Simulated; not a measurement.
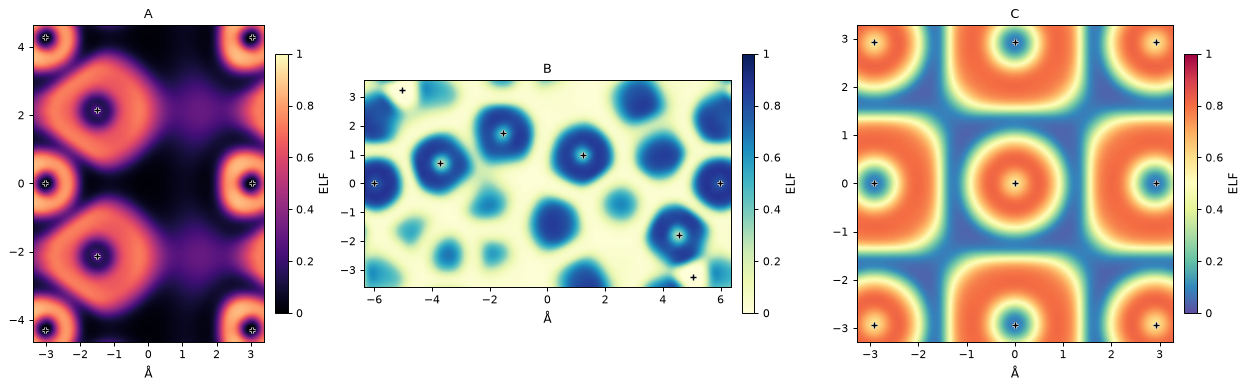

The electron localisation function of 3 systems, each on a plane through atoms (crosses mark nuclei in the plane).

All numbers below come from an electronic-structure code, DFT r2SCAN, scalar-relativistic, plane waves, PAW.

System 1: ZrAs, the (011) plane of the conventional cell. Space group F-43m; started from the zincblende prototype, which need not be the ambient phase; computed without spin polarisation.

```xyz
8
Lattice="6.0581 0.0000 0.0000 0.0000 0.0000 -6.0581 0.0000 6.0581 0.0000" Properties=species:S:1:pos:R:3 pbc="T T T"
Zr    3.0290    0.0000   -3.0290
Zr    0.0000    3.0290   -3.0290
Zr    0.0000    0.0000    0.0000
Zr    3.0290    3.0290    0.0000
As    1.5145    1.5145   -4.5436
As    4.5436    4.5436   -4.5436
As    4.5436    1.5145   -1.5145
As    1.5145    4.5436   -1.5145
```

System 2: YbSe, the (100) plane of the conventional cell. Space group Fm-3m; started from the rocksalt prototype; computed without spin polarisation; no Hubbard U on the f states and no spin–orbit coupling.

```cif
data_structure
_symmetry_space_group_name_H-M 'P 1'
_symmetry_Int_Tables_number 1
_cell_length_a 5.8566
_cell_length_b 5.8566
_cell_length_c 5.8566
_cell_angle_alpha 90.000
_cell_angle_beta 90.000
_cell_angle_gamma 90.000
_cell_volume 200.88
loop_
_atom_site_label
_atom_site_type_symbol
_atom_site_fract_x
_atom_site_fract_y
_atom_site_fract_z
_atom_site_occupancy
Yb1 Yb 0.50000 0.00000 0.00000 1
Yb2 Yb 0.00000 0.50000 0.00000 1
Yb3 Yb 0.00000 0.00000 0.50000 1
Yb4 Yb 0.50000 0.50000 0.50000 1
Se1 Se 0.00000 0.00000 0.00000 1
Se2 Se 0.50000 0.50000 0.00000 1
Se3 Se 0.50000 0.00000 0.50000 1
Se4 Se 0.00000 0.50000 0.50000 1
```

System 3: LuPO4, the (111) plane of the conventional cell. Space group I4₁/a; started from the scheelite prototype.

Q: Match each panel to its system.

A: Panel A is system 1, ZrAs: the plane holds Zr and As. Zr–As (2.62 Å): the ELF is about 0.50 at the midpoint. Panel B is system 3, LuPO4: the plane holds P, Lu and O. P–O (1.55 Å): the ELF peaks at about 0.85 between the atoms: a polar covalent bond. Panel C is system 2, YbSe: the plane holds Yb and Se. Yb–Se (2.93 Å): the ELF is about 0.25 at the midpoint and 0.10 at its lowest between the atoms; no shared electron pair shows on this line.

Run times: 3 timed runs behind this (r2SCAN single point; inputs of 2 to 12 atoms) needed 7 to 50 s of wall time each, on 2 to 4 threads of Arm Neoverse V2. Launch command of the longest: `dft run input.yaml --threads 4 --pin off --max-ram 8192MiB --backend cpu --events-out ev --progress --plain --runs-dir out`. The hosts were shared with other jobs. The program was a development build.
